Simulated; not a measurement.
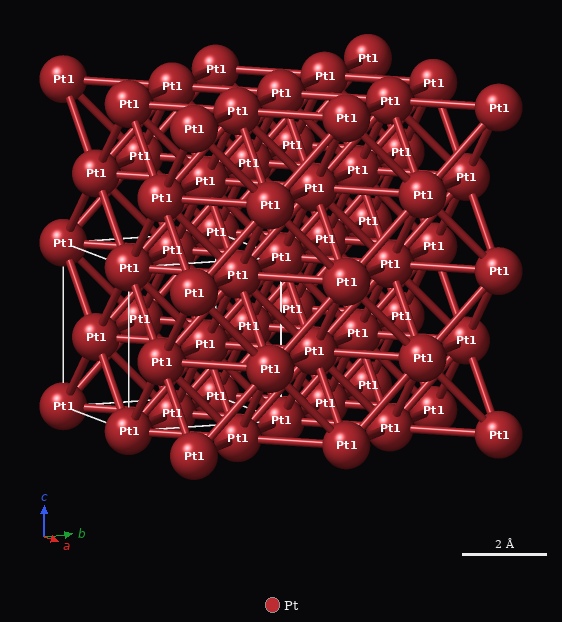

Fig. 1: The structure (ball-and-stick view of the cell 4 times as large as that of the calculation, set on its symmetry axes, repeated 2 × 2 × 2, seen slightly off an axis; atoms are numbered from 1 in the order of the input). Near neighbours in the crystal (not all of them lie inside the picture): Pt has 12 Pt at 2.80 Å.

# What a change does: single-point calculation on Pt

System: Pt (Fm-3m, 1 atom in the cell).
Method of the first run: DFT r2SCAN, scalar-relativistic, plane waves, PAW, no spin polarisation.

Text and figures count atoms from 1; the logs count them from 0 in places.

**Input file, the first run**
```yaml
crystal:
  lattice:
    - [0.0, 1.9834244386, 1.9834244386]
    - [1.9834244386, 0.0, 1.9834244386]
    - [1.9834244386, 1.9834244386, 0.0]
  atoms:
    - { symbol: Pt, position: [0.0, 0.0, 0.0] }
basis:
  ecutwfc: 600
  ecutrho_ratio: 5
kpoints:
  mp_grid: { grid: [18, 18, 18] }
hamiltonian:
  xc: r2scan
scf:
  occupations: { method: gaussian, width: 0.05 }
output:
  forces: true
  stress: true
  eigenvalues: true
```

Hardware: 8 threads of an x86-64 CPU, shared host.

**Output, shortened to warnings, some set-up lines, iterations and results (the first run)**
```
Basis set: ecut = 600 eV, 531 PW (Γ), exchange–correlation on 108×108×108 points (64 copies of the dense FFT grid, shifted against one another)
Symmetry: 48 space group operations
k-points: 195 of 5832
Initial density: superposition of atomic densities (neutral atoms: chi_scale 0, normalization atom), corrected by the library's trained network
[...]
SCF iter   1: F=—  HF=-12536.775865 eV  |F-HF|=—  |Δ(HF+E_count)|=         —  Δρ=1.41e-2  dr2=2.32e-2  dr2_τ=9.51e-3  ethr=1.77e-3  ⟨swp⟩=5.2  Hψ=13788  notcnv=0
SCF iter   2: F=—  HF=-12536.779623 eV  |F-HF|=—  |Δ(HF+E_count)|=   3.76e-3  Δρ=6.55e-3  dr2=4.07e-3  dr2_τ=7.01e-4  ethr=1.29e-4  ⟨swp⟩=2.0  Hψ=4830  notcnv=0  defer=20
SCF iter   3: F=—  HF=-12536.780071 eV  |F-HF|=—  |Δ(HF+E_count)|=   4.48e-4  Δρ=1.30e-3  dr2=1.57e-4  dr2_τ=8.85e-6  ethr=2.26e-5  ⟨swp⟩=2.1  Hψ=4025  notcnv=0  defer=20
SCF iter   4: F=—  HF=-12536.780127 eV  |F-HF|=—  |Δ(HF+E_count)|=   5.60e-5  Δρ=2.43e-4  dr2=7.49e-6  dr2_τ=8.26e-7  ethr=8.73e-7  ⟨swp⟩=2.0  Hψ=3487  notcnv=0  defer=20
SCF iter   5: F=—  HF=-12536.780128 eV  |F-HF|=—  |Δ(HF+E_count)|=   1.24e-6  Δρ=4.60e-5  dr2=1.91e-7  dr2_τ=2.08e-8  ethr=4.16e-8  ⟨swp⟩=2.9  Hψ=4360  notcnv=0  defer=20
SCF iter   6: F=-12536.780128 eV  HF=-12536.780128 eV  |F-HF|=9.68e-9  |Δ(HF+E_count)|=   7.82e-8  Δρ=2.09e-5  dr2=3.63e-8  dr2_τ=2.98e-9  ethr=5.56e-10  ⟨swp⟩=5.1  Hψ=10660  …
SCF 1 converged in 6 iterations: F = -12536.780128 eV  dr2 = 3.63e-8
SCF converged after 6 iterations
Free energy (F): -12536.780128 eV
Harris-Foulkes:  -12536.780128 eV  (|F-HF|=9.68e-9)
Internal energy: -12536.777386 eV  (E = F + TS)
E sigma→0 (E₀):  -12536.778757 eV
Entropy (-TS):   -0.002742 eV (-2.742 meV/atom)
Fermi energy:    22.095573 eV
--- Per-component energies (eV) ---
  E_band       = -162.838354
  E_kinetic    = 637.151965
  E_local      = -1510.912478  (includes V_loc(G=0)·N_el)
  E_nonlocal   = 202.056775
  E_hartree    = 561.020712
  E_xc         = -249.881000
  E_vxc        = -337.186570  (∫ρ·V_xc dr)
  E_paw        = -9479.810904  (= ΣΔE_a)
  E_vpaw       = -297.546877  (= ΣTr[D̂ρ^β])
  E_aug_tail   = 0.000044  (compensation charges beyond the density's cutoff)
  E_vtau       = 21.550653  (kinetic-family band-sum trace: ∫τ·v_τ [+ j·A + Jᵃ·Aᵃ] dr)
  E_ewald      = -2696.171006
  E_core_change = -0.231494  (= ΣΔE_core)
  E_smearing   = -0.002742  (= −TS)
  E_closure    = 0.000000  (closes the sum)
  Σ components = -12536.780128   (vs F -12536.780128, Δ=0.00e0)
--- Forces (eV/Å), atoms counted from 1 ---
  atom   1  Pt    -0.00000000     0.00000000    -0.00000000
  max |Σ_I F_I| component: 1.11e-31 eV/Å
--- Stress (GPa, compression-positive) ---
       -5.247817       0.000000       0.000000
       -0.000000      -5.247817       0.000000
       -0.000000       0.000000      -5.247817
  P = ⅓ Tr σ = -5.2478 GPa (-52.478 kbar)
```

For the second run the input was changed thus:
```diff
-  mp_grid: { grid: [18, 18, 18] }
+  mp_grid: { grid: [8, 8, 8] }
-  xc: r2scan
+  xc: pbe
```

What does this change do to the results?

The total energies belong to different methods, so their difference says nothing on which is more stable or more accurate. The pressure goes from −5.25 to −0.11 GPa. The functional changes from r2SCAN to PBE. The number of SCF iterations is the same. The irreducible k-points go from 195 to 29.

**Output, shortened to warnings, some set-up lines, iterations and results (the second run)**
```
Basis set: ecut = 600 eV, 531 PW (Γ), exchange–correlation on 54×54×54 points (8 copies of the dense FFT grid, shifted against one another)
Symmetry: 48 space group operations
k-points: 29 of 512
Initial density: superposition of atomic densities (neutral atoms: chi_scale 0, normalization atom), corrected by the library's trained network
[...]
SCF iter   1: F=—  HF=-12523.001336 eV  |F-HF|=—  |Δ(HF+E_count)|=         —  Δρ=5.03e-3  dr2=2.48e-3  ethr=1.77e-3  ⟨swp⟩=5.4  Hψ=2072  notcnv=0
SCF iter   2: F=—  HF=-12523.001316 eV  |F-HF|=—  |Δ(HF+E_count)|=   2.06e-5  Δρ=2.50e-3  dr2=5.26e-4  ethr=1.38e-5  ⟨swp⟩=2.0  Hψ=704  notcnv=0
SCF iter   3: F=—  HF=-12523.001347 eV  |F-HF|=—  |Δ(HF+E_count)|=   3.10e-5  Δρ=3.11e-4  dr2=3.84e-6  ethr=2.92e-6  ⟨swp⟩=2.0  Hψ=507  notcnv=0
SCF iter   4: F=—  HF=-12523.001354 eV  |F-HF|=—  |Δ(HF+E_count)|=   7.83e-6  Δρ=3.68e-5  dr2=6.98e-8  ethr=2.13e-8  ⟨swp⟩=2.8  Hψ=680  notcnv=0
SCF iter   5: F=-12523.001354 eV  HF=-12523.001354 eV  |F-HF|=9.60e-10  |Δ(HF+E_count)|=   4.64e-8  Δρ=5.06e-6  dr2=2.60e-9  ethr=3.88e-10  ⟨swp⟩=2.1  Hψ=574  notcnv=0
SCF iter   6: F=-12523.001354 eV  HF=-12523.001354 eV  |F-HF|=1.82e-12  |Δ(HF+E_count)|=  1.35e-10  Δρ=3.70e-7  dr2=4.42e-12  ethr=1.45e-11  ⟨swp⟩=2.4  Hψ=1191  notcnv=0
SCF 1 converged in 6 iterations: F = -12523.001354 eV  dr2 = 4.42e-12
SCF converged after 6 iterations
Free energy (F): -12523.001354 eV
Harris-Foulkes:  -12523.001354 eV  (|F-HF|=1.82e-12)
Internal energy: -12522.998425 eV  (E = F + TS)
E sigma→0 (E₀):  -12522.999890 eV
Entropy (-TS):   -0.002929 eV (-2.929 meV/atom)
Fermi energy:    22.306995 eV
--- Per-component energies (eV) ---
  E_band       = -145.003789
  E_kinetic    = 636.809193
  E_local      = -1504.977301  (includes V_loc(G=0)·N_el)
  E_nonlocal   = 199.539245
  E_hartree    = 557.213804
  E_xc         = -261.629839
  E_vxc        = -302.643130  (∫ρ·V_xc dr)
  E_paw        = -9453.782566  (= ΣΔE_a)
  E_vpaw       = -288.159506  (= ΣTr[D̂ρ^β])
  E_aug_tail   = 0.000044  (compensation charges beyond the density's cutoff)
  E_ewald      = -2696.171006
  E_smearing   = -0.002929  (= −TS)
  E_closure    = -0.000000  (closes the sum)
  Σ components = -12523.001354   (vs F -12523.001354, Δ=0.00e0)
--- Forces (eV/Å), atoms counted from 1 ---
  atom   1  Pt    -0.00000000     0.00000000     0.00000000
  max |Σ_I F_I| component: 4.11e-32 eV/Å
--- Stress (GPa, compression-positive) ---
       -0.114011       0.000000      -0.000000
       -0.000000      -0.114011       0.000000
       -0.000000      -0.000000      -0.114011
  P = ⅓ Tr σ = -0.1140 GPa (-1.140 kbar)
```

**The two runs side by side**

| quantity | the first run | the second run |
| --- | --- | --- |
| outcome | converged | converged |
| free energy per atom (eV) | −12536.7801 | −12523.0014 |
| energy per atom, smearing taken to zero (eV) | −12536.7788 | −12522.9999 |
| gap on the mesh (eV) | 0.00 | 0.00 |
| pressure (GPa) | −5.25 | −0.11 |
| largest force (eV/Å) | 0.000 | 0.000 |
| SCF iterations | 6 | 6 |
| irreducible k-points | 195 | 29 |
| plane waves at Γ | 531 | 531 |

For both runs: Spin–orbit coupling is left out, which matters for Pt. For the first run: The cell is under a tension of 5.2 GPa at this level, so it is not at its volume of zero pressure.

Wall time of the runs: PBE single point, 0.56 s; r2SCAN single point, 3.6 s. They ran on 2 threads (processor not recorded). Each time covers all that its run computed. The program was a development build.
